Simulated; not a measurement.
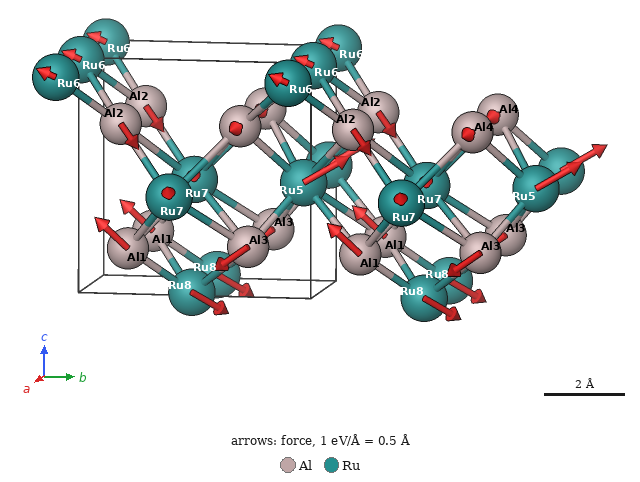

Starting geometry of a crystal of AlRu (a generated structure, set up in P1) (coarse preliminary run) with the computed forces as red arrows. A ball-and-stick model of the cell of the calculation, repeated 2 × 2 × 1 with one cell outlined, seen slightly off an axis.

Level of theory: DFT PBE, scalar-relativistic, plane waves, PAW. Settings: plane-wave cutoff 420 eV; k-point mesh 8 × 4 × 4; occupations gaussian; smearing width 0.2 eV; no spin polarisation; cell and atoms relaxed; force threshold 0.025 eV/Å; at most 60 steps.

Is this structure relaxed? If not, where do the atoms go?

Answer. It isn't relaxed: the largest force vector, on Ru5, is 2.75 eV/Å. The atoms end up moving mostly along the starting forces (cosine between the two patterns 0.90). Over 3 accepted moves (4 points after the start) the energy falls by 1.079 eV per cell of the calculation. Largest force component: 2.4 eV/Å at the start, 0.0019 eV/Å at the end. Pressure: 3.54 GPa at the start and 0.00 GPa at the end. The SCF was repeated once at an unchanged geometry on a basis and grid sized afresh for the cell, which shifted the energy by 0.3 meV per cell of the calculation at most. The atom that moves furthest relative to the cell is Al3 (0.23 Å roughly along [−1 −2 0]). By element the largest moves are Al 0.23 Å, Ru 0.19 Å. Cell: a 3.042 → 3.006 Å (−1.2 %), b 5.989 → 6.012 Å (+0.4 %), c 6.009 → 6.013 Å (+0.1 %), α 89.8° → 90.0°, β 90.2° → 90.0°, γ 90.8° → 90.0°. Volume −0.7 %. Among the contacts that change: Al1–Ru8 2.317 → 2.603 Å, Al1–Ru5 2.873 → 2.603 Å, Al3–Ru5 2.339 → 2.603 Å, Al2–Ru7 2.810 → 2.603 Å. The space group (tolerance 0.01 Å) goes from P1 (No. 1) to Pm-3m (No. 221).

Run time: the PBE cell relaxation behind this (8 atoms in its input) took 3.5 min of wall time on one thread of Arm Neoverse V1, with a peak memory of 0.5 GiB. Command: `dft run input.yaml --threads 1 --pin off --max-ram 2048MiB --backend cpu --events-out ev --progress --plain --runs-dir out`. The host was shared, so the time is rough. The program was a development build.
